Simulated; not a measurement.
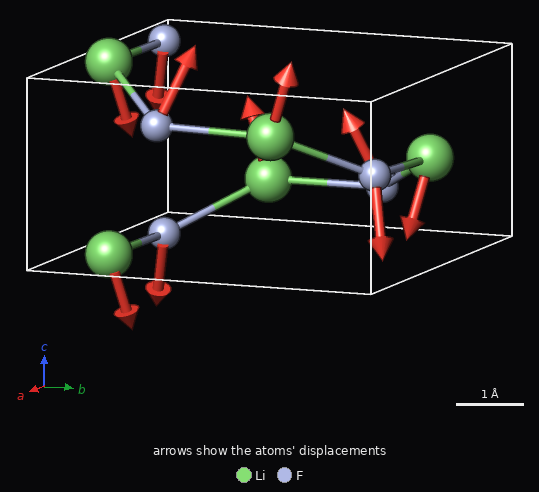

The lowest optical mode of solid LiF (a generated structure), space group P4₃ (No. 78), at the zone centre. Displacements are drawn as red arrows; their common scale and sign are arbitrary. The picture is a ball-and-stick view of the cell of the calculation, seen slightly off an axis.

Theory: DFT PBE, scalar-relativistic, plane waves, PAW. (plane-wave cutoff 420 eV; k-point mesh 4 × 4 × 8; occupations fixed; no spin polarisation)

Frequencies are those without the non-analytic (LO–TO) term.

Q: Is the structure stable against all modes at this point?

A: Yes: this softest mode has a real frequency, and so have all others here. That speaks for this wave vector alone: the rest of the zone isn't judged here. This is the B mode at 8.0 meV, the lowest optical level, Raman-active by symmetry. Atoms of one kind move against one another, with no net shift of any sublattice; it mainly bends the F–Li bonds; the kinetic energy is shared as F 78 %, Li 22 %.

The PBE phonon run behind this needed 7.7 min of wall time on one thread of Arm Neoverse V1, with a peak memory of 0.96 GiB. Launch command: `dft run input.yaml --threads 1 --pin off --max-ram 2560MiB --backend cpu --events-out ev --progress --plain --runs-dir out`. The host was shared with other jobs. The program was a development build.
